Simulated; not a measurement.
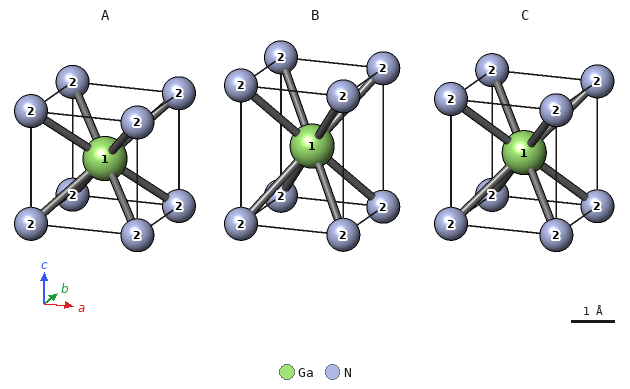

3 geometries from one relaxation of a crystal of GaN (built on the CuAu (L1_0)_123 type) (coarse preliminary run), in shuffled order. A ball-and-stick model of the cell of the calculation, seen slightly off an axis.

Case: CuAu (L1_0) type (P4/mmm, No. 123).

Theory: DFT PBE, scalar-relativistic, plane waves, PAW. Set-up: plane-wave cutoff 420 eV; k-point mesh 6 × 6 × 6; occupations gaussian; smearing width 0.1 eV; no spin polarisation; cell and atoms relaxed; force threshold 0.04 eV/Å; at most 70 steps.

> Order the frames from highest to lowest energy.

B, C, A. They are steps 0, 2, 9, at +0.747 eV per cell of the calculation, +0.189 eV per cell of the calculation relative to the last. Over 7 accepted moves (9 points after the start) the energy falls by 0.747 eV per cell of the calculation. All forces vanish by symmetry, so only the cell relaxes. The pressure goes from −4.97 to −0.01 GPa. At 2 points the geometry stayed and the basis and grid were re-selected for the new cell (energy shift of 0.1 meV per cell of the calculation at most each time). No atom moves by more than 0.005 Å relative to the cell. The volume changes by −11.9 %, with a = b 2.614 → 2.718 Å (+4.0 %), c 3.426 → 2.791 Å (−18.5 %). Among the contacts that change: Ga1–N2 2.520 → 2.375 Å. The space group, which depends on the tolerance, stays P4/mmm (No. 123).

Limits of the set-up: the k-point mesh may be coarse for a cell with partly filled bands.

Timing: the PBE cell relaxation behind this (2 atoms in its input) took 5.3 s on one thread of Intel Xeon 6975P-C (Granite Rapids), with a peak memory of 0.33 GiB. Command: `dft run input.yaml --threads 1 --pin off --max-ram 2560MiB --backend cpu --events-out ev --progress --plain --runs-dir out`. The host was shared with other jobs. The program was a development build.
